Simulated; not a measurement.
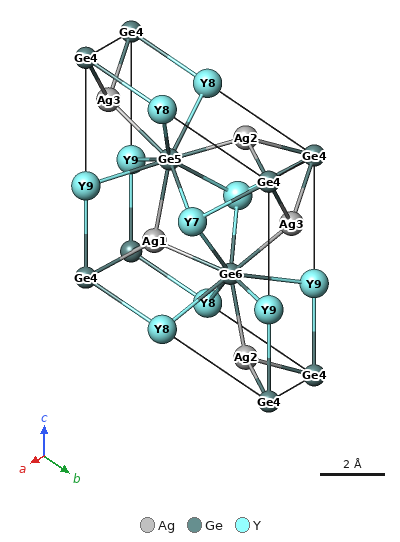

Figure 1. The structure (ball-and-stick view of the reduced cell, seen slightly off an axis; atoms are numbered from 1 in the order of the input).

**What a change does: single-point calculation on YAgGe**

System: YAgGe (P-62m, 9 atoms in the cell).
Method of run A: DFT with r2SCAN, PAW plane waves, no spin polarisation.

The structure is a generated one, with these elements put on the sites of a known structure type; it need not be a known phase. Text and figures count atoms from 1; the logs count them from 0 in places.

## The input, run A
```yaml
crystal:
  lattice:
    - [3.558255, 6.163076, 0.0]
    - [-3.558255, 6.163076, 0.0]
    - [0.0, 0.0, 4.196937]
  atoms:
    - { symbol: Ag, position: [0.2498, 0.7502, 0.5] }
    - { symbol: Ag, position: [0.7502, 0.0, 0.5] }
    - { symbol: Ag, position: [0.0, 0.2498, 0.5] }
    - { symbol: Ge, position: [0.0, 0.0, 0.0] }
    - { symbol: Ge, position: [0.3333, 0.3334, 0.5] }
    - { symbol: Ge, position: [0.6667, 0.6666, 0.5] }
    - { symbol: "Y", position: [0.5825, 0.4175, 0.0] }
    - { symbol: "Y", position: [0.4175, 0.0, 0.0] }
    - { symbol: "Y", position: [0.0, 0.5825, 0.0] }
  symmetry: { tolerance: 0.0003 }
kpoints:
  mp_grid: { grid: [3, 3, 4], shift: [0, 0, 0] }
magnetization:
  spin_polarized: false
scf:
  occupations: { method: fermi_dirac }
hamiltonian:
  pseudopotentials: { kind: paw }
  xc: r2scan
basis:
  ecutwfc: 500
output:
  forces: true
  stress: true
  eigenvalues: true
```

Launched with:
```bash
dft run input.yaml --threads 1 --pin off --max-ram 2560MiB --backend cpu --events-out ev --progress --plain --runs-dir out
```

Hardware: 1 thread of Intel Xeon @ 2.50GHz (Skylake/Cascade Lake), 64 GiB of memory available, shared host.

## Output, shortened to warnings, some set-up lines, iterations and results (run A)
```
Warning: the atoms were moved onto the symmetric positions of the space group found under crystal.symmetry.tolerance 3.0e-4 (fractional; no operation is sought that the atoms, as they stand in a round, miss by more than twice it, and no atom is moved by as much as it), and the run uses the moved positions. Before a round's move an operation carried an atom to 7.12e-4 Å from where it should land, …
Basis set: ecut = 500 eV, 4641 PW (Γ), exchange–correlation on 216×216×128 points (64 copies of the dense FFT grid, shifted against one another)
Symmetry: 12 space group operations
k-points: 9 of 36 (time reversal used)
Initial density: superposition of atomic densities (neutral atoms: chi_scale 0, normalization atom), corrected by the library's trained network
[...]
SCF iter   1: F=—  HF=-47306.153097 eV  |F-HF|=—  |Δ(HF+E_count)|=         —  Δρ=9.26e-3  dr2=3.13e-1  dr2_τ=2.52e-2  ethr=1.77e-3  ⟨swp⟩=6.0  Hψ=2331  notcnv=0
SCF iter   2: F=—  HF=-47306.247573 eV  |F-HF|=—  |Δ(HF+E_count)|=   9.45e-2  Δρ=5.18e-3  dr2=1.16e-1  dr2_τ=1.99e-3  ethr=2.37e-4  ⟨swp⟩=2.0  Hψ=1383  notcnv=0  defer=21
SCF iter   3: F=—  HF=-47306.232171 eV  |F-HF|=—  |Δ(HF+E_count)|=   1.54e-2  Δρ=2.13e-3  dr2=2.11e-2  dr2_τ=5.52e-4  ethr=8.77e-5  ⟨swp⟩=2.0  Hψ=773  notcnv=0  defer=21
SCF iter   4: F=—  HF=-47306.230373 eV  |F-HF|=—  |Δ(HF+E_count)|=   1.80e-3  Δρ=6.29e-4  dr2=6.07e-4  dr2_τ=6.83e-5  ethr=1.60e-5  ⟨swp⟩=2.1  Hψ=1035  notcnv=0  defer=21
SCF iter   5: F=—  HF=-47306.230776 eV  |F-HF|=—  |Δ(HF+E_count)|=   4.03e-4  Δρ=2.92e-4  dr2=1.90e-4  dr2_τ=6.36e-6  ethr=4.60e-7  ⟨swp⟩=2.0  Hψ=1161  notcnv=0  defer=21
SCF iter   6: F=—  HF=-47306.230885 eV  |F-HF|=—  |Δ(HF+E_count)|=   1.09e-4  Δρ=1.08e-4  dr2=4.46e-5  dr2_τ=8.74e-7  ethr=1.44e-7  ⟨swp⟩=2.0  Hψ=1114  notcnv=0  defer=21
SCF iter   7: F=—  HF=-47306.230920 eV  |F-HF|=—  |Δ(HF+E_count)|=   3.50e-5  Δρ=4.34e-5  dr2=6.50e-6  dr2_τ=1.33e-7  ethr=3.38e-8  ⟨swp⟩=2.1  Hψ=1067  notcnv=0  defer=21
SCF iter   8: F=—  HF=-47306.230920 eV  |F-HF|=—  |Δ(HF+E_count)|=   1.79e-7  Δρ=1.66e-5  dr2=6.04e-7  dr2_τ=1.39e-8  ethr=4.93e-9  ⟨swp⟩=2.0  Hψ=1159  notcnv=0  defer=21
SCF iter   9: F=—  HF=-47306.230920 eV  |F-HF|=—  |Δ(HF+E_count)|=   8.45e-8  Δρ=6.77e-6  dr2=2.47e-7  dr2_τ=4.40e-9  ethr=7.58e-11  ⟨swp⟩=9.8  Hψ=2662  notcnv=0
SCF iter  10: F=-47306.230920 eV  HF=-47306.230920 eV  |F-HF|=4.71e-9  |Δ(HF+E_count)|=   1.65e-8  Δρ=2.13e-6  dr2=1.63e-8  dr2_τ=2.50e-10  ethr=7.58e-11  ⟨swp⟩=2.1  Hψ=2307  …
SCF 1 converged in 10 iterations: F = -47306.230920 eV  dr2 = 1.63e-8
SCF converged after 10 iterations
Free energy (F): -47306.230920 eV
Harris-Foulkes:  -47306.230920 eV  (|F-HF|=4.71e-9)
Internal energy: -47306.168198 eV  (E = F + TS)
E sigma→0 (E₀):  -47306.199559 eV
Entropy (-TS):   -0.062722 eV (-6.969 meV/atom)
Fermi energy:    13.531355 eV
--- Per-component energies (eV) ---
  E_band       = -1510.516397
  E_kinetic    = 2835.282341
  E_local      = -16787.049284  (includes V_loc(G=0)·N_el)
  E_nonlocal   = 1646.929665
  E_hartree    = 7378.905808
  E_xc         = -1253.433142
  E_vxc        = -1669.449774  (∫ρ·V_xc dr)
  E_paw        = -26389.626699  (= ΣΔE_a)
  E_vpaw       = -2399.867413  (= ΣTr[D̂ρ^β])
  E_aug_tail   = 0.000252  (compensation charges beyond the density's cutoff)
  E_vtau       = 105.838618  (kinetic-family band-sum trace: ∫τ·v_τ [+ j·A + Jᵃ·Aᵃ] dr)
  E_ewald      = -14731.930049
  E_core_change = -5.247090  (= ΣΔE_core)
  E_smearing   = -0.062722  (= −TS)
  E_closure    = -0.000000  (closes the sum)
  Σ components = -47306.230920   (vs F -47306.230920, Δ=0.00e0)
--- Forces (eV/Å), atoms counted from 1 ---
  atom   1  Ag     0.02004103    -0.00000000     0.00000000
  atom   2  Ag    -0.01002051    -0.01735604     0.00000000
  atom   3  Ag    -0.01002051     0.01735604     0.00000000
  atom   4  Ge    -0.00000000     0.00000000     0.00000000
  atom   5  Ge    -0.00000000    -0.00000000     0.00000000
  atom   6  Ge    -0.00000000     0.00000000     0.00000000
  atom   7  Y      0.03048305     0.00000000     0.00000000
  atom   8  Y     -0.01524152    -0.02639909     0.00000000
  atom   9  Y     -0.01524152     0.02639909     0.00000000
  max |Σ_I F_I| component: 1.13e-16 eV/Å
--- Stress (GPa, compression-positive) ---
        0.714644       0.000000       0.000000
       -0.000000       0.714644       0.000000
        0.000000       0.000000       1.173049
  P = ⅓ Tr σ = 0.8674 GPa (8.674 kbar)
```

The input of run B differs as follows (lines with − go, lines with + come):
```diff
-  occupations: { method: fermi_dirac }
+  occupations: { method: tetrahedron }
+  algorithm: density_mixing
```

How does run B compare with run A?

The energy of run B (smearing taken to zero) is 0.8 meV per atom higher, which comes mainly from the change of smearing; a solver setting shouldn't move a converged energy. The largest force goes from 0.030 to 0.116 eV/Å. The SCF takes 9 iterations against 10.

## Output, shortened to warnings, some set-up lines, iterations and results (run B)
```
Warning: output.forces, output.stress, relax.cell or npt_langevin: where a Kohn–Sham band that disperses or a degenerate level is filled in part under the method tetrahedron, the forces or the stress that this run publishes need not agree with its energy (scf.occupations.method in the input reference, under Limitations); prefer a smearing scheme for the forces or the stress
Warning: the atoms were moved onto the symmetric positions of the space group found under crystal.symmetry.tolerance 3.0e-4 (fractional; no operation is sought that the atoms, as they stand in a round, miss by more than twice it, and no atom is moved by as much as it), and the run uses the moved positions. Before a round's move an operation carried an atom to 7.12e-4 Å from where it should land, …
Basis set: ecut = 500 eV, 4641 PW (Γ), exchange–correlation on 216×216×128 points (64 copies of the dense FFT grid, shifted against one another)
Symmetry: 12 space group operations
k-points: 9 of 36 (time reversal used)
Initial density: superposition of atomic densities (neutral atoms: chi_scale 0, normalization atom), corrected by the library's trained network
[...]
SCF iter   1: F=—  HF=-47306.115115 eV  |F-HF|=—  |Δ(HF+E_count)|=         —  Δρ=9.87e-3  dr2=3.92e-1  dr2_τ=2.58e-2  ethr=1.77e-3  ⟨swp⟩=5.6  Hψ=2409  notcnv=0  defer=21
SCF iter   2: F=—  HF=-47306.188638 eV  |F-HF|=—  |Δ(HF+E_count)|=   7.35e-2  Δρ=4.65e-3  dr2=4.73e-2  dr2_τ=4.29e-3  ethr=2.97e-4  ⟨swp⟩=2.3  Hψ=1331  notcnv=0  defer=91
SCF iter   3: F=—  HF=-47306.190587 eV  |F-HF|=—  |Δ(HF+E_count)|=   1.95e-3  Δρ=2.19e-3  dr2=1.36e-2  dr2_τ=2.70e-4  ethr=3.59e-5  ⟨swp⟩=2.9  Hψ=1229  notcnv=0  defer=91
SCF iter   4: F=—  HF=-47306.194600 eV  |F-HF|=—  |Δ(HF+E_count)|=   4.01e-3  Δρ=6.59e-4  dr2=1.39e-3  dr2_τ=2.63e-5  ethr=1.03e-5  ⟨swp⟩=3.0  Hψ=977  notcnv=0  defer=91
SCF iter   5: F=—  HF=-47306.192815 eV  |F-HF|=—  |Δ(HF+E_count)|=   1.79e-3  Δρ=2.37e-4  dr2=1.76e-4  dr2_τ=5.03e-6  ethr=1.05e-6  ⟨swp⟩=2.7  Hψ=1034  notcnv=0  defer=91
SCF iter   6: F=—  HF=-47306.192888 eV  |F-HF|=—  |Δ(HF+E_count)|=   7.35e-5  Δρ=9.09e-5  dr2=1.48e-5  dr2_τ=3.79e-7  ethr=1.33e-7  ⟨swp⟩=2.9  Hψ=1191  notcnv=0  defer=91
SCF iter   7: F=—  HF=-47306.192824 eV  |F-HF|=—  |Δ(HF+E_count)|=   6.38e-5  Δρ=4.89e-5  dr2=8.14e-6  dr2_τ=2.16e-7  ethr=1.12e-8  ⟨swp⟩=3.0  Hψ=1241  notcnv=0  defer=91
SCF iter   8: F=—  HF=-47306.192720 eV  |F-HF|=—  |Δ(HF+E_count)|=   1.05e-4  Δρ=1.35e-5  dr2=6.29e-7  dr2_τ=2.66e-8  ethr=6.16e-9  ⟨swp⟩=3.0  Hψ=1035  notcnv=0  defer=91
SCF iter   9: F=-47306.192719 eV  HF=-47306.192719 eV  |F-HF|=8.50e-8  |Δ(HF+E_count)|=   1.07e-6  Δρ=5.29e-6  dr2=7.06e-8  dr2_τ=1.55e-9  ethr=7.58e-11  ⟨swp⟩=7.4  Hψ=2866  …
SCF 1 converged in 9 iterations: F = -47306.192719 eV  dr2 = 7.06e-8
SCF converged after 9 iterations
Stability not checked: this state was not tested for a lower state beside it, because cold or Methfessel-Paxton smearing, or corrected tetrahedra, fill the levels in a way that the test cannot read (fill_not_monotonic; see scf.lower_state_search)
Free energy (F): -47306.192719 eV
Harris-Foulkes:  -47306.192719 eV  (|F-HF|=8.50e-8)
Internal energy: -47306.192739 eV  (E = F + TS)
E sigma→0 (E₀):  -47306.192719 eV
Entropy (-TS):   0.000020 eV (0.002 meV/atom)
Fermi energy:    13.552554 eV
--- Per-component energies (eV) ---
  E_band       = -1508.922556
  E_kinetic    = 2835.379327
  E_local      = -16788.795239  (includes V_loc(G=0)·N_el)
  E_nonlocal   = 1646.999154
  E_hartree    = 7380.624023
  E_xc         = -1253.525722
  E_vxc        = -1669.551429  (∫ρ·V_xc dr)
  E_paw        = -26389.697396  (= ΣΔE_a)
  E_vpaw       = -2400.024669  (= ΣTr[D̂ρ^β])
  E_aug_tail   = 0.000252  (compensation charges beyond the density's cutoff)
  E_vtau       = 105.829455  (kinetic-family band-sum trace: ∫τ·v_τ [+ j·A + Jᵃ·Aᵃ] dr)
  E_ewald      = -14731.930049
  E_core_change = -5.247090  (= ΣΔE_core)
  E_smearing   = 0.000020  (= −TS)
  E_closure    = 0.000000  (closes the sum)
  Σ components = -47306.192719   (vs F -47306.192719, Δ=0.00e0)
--- Forces (eV/Å), atoms counted from 1 ---
  atom   1  Ag     0.02723686    -0.00000000     0.00000000
  atom   2  Ag    -0.01361843    -0.02358781     0.00000000
  atom   3  Ag    -0.01361843     0.02358781     0.00000000
  atom   4  Ge    -0.00000000    -0.00000000     0.00000000
  atom   5  Ge     0.00000000     0.00000000     0.00000000
  atom   6  Ge    -0.00000000    -0.00000000     0.00000000
  atom   7  Y      0.11600301     0.00000000     0.00000000
  atom   8  Y     -0.05800151    -0.10046156     0.00000000
  atom   9  Y     -0.05800151     0.10046156     0.00000000
  max |Σ_I F_I| component: 1.11e-16 eV/Å
--- Stress (GPa, compression-positive) ---
        0.677783       0.000000       0.000000
       -0.000000       0.677783       0.000000
        0.000000       0.000000       1.459074
  P = ⅓ Tr σ = 0.9382 GPa (9.382 kbar)
```

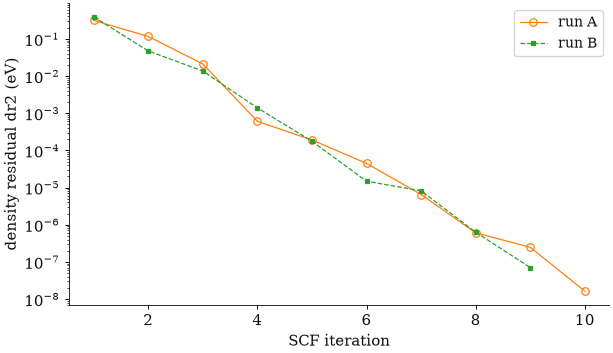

Figure 2. Convergence of the two runs: density residual dr2 against the SCF iteration. Run A takes 10 iterations in all, and run B takes 9.

## The two runs side by side

| quantity | run A | run B |
| --- | --- | --- |
| outcome | converged | converged |
| free energy per atom (eV) | −5256.2479 | −5256.2436 |
| energy per atom, smearing taken to zero (eV) | −5256.2444 | −5256.2436 |
| pressure (GPa) | 0.87 | 0.94 |
| largest force (eV/Å) | 0.030 | 0.116 |
| SCF iterations | 10 | 9 |
| irreducible k-points | 9 | 9 |
| plane waves at Γ | 4641 | 4641 |
| wall time (shared host) | 26 s | 24 s |

For run A: Warnings: the structure was made exactly symmetric. For run B: Warnings: the structure was made exactly symmetric; forces and stress from tetrahedron occupations may miss the slope of the energy.
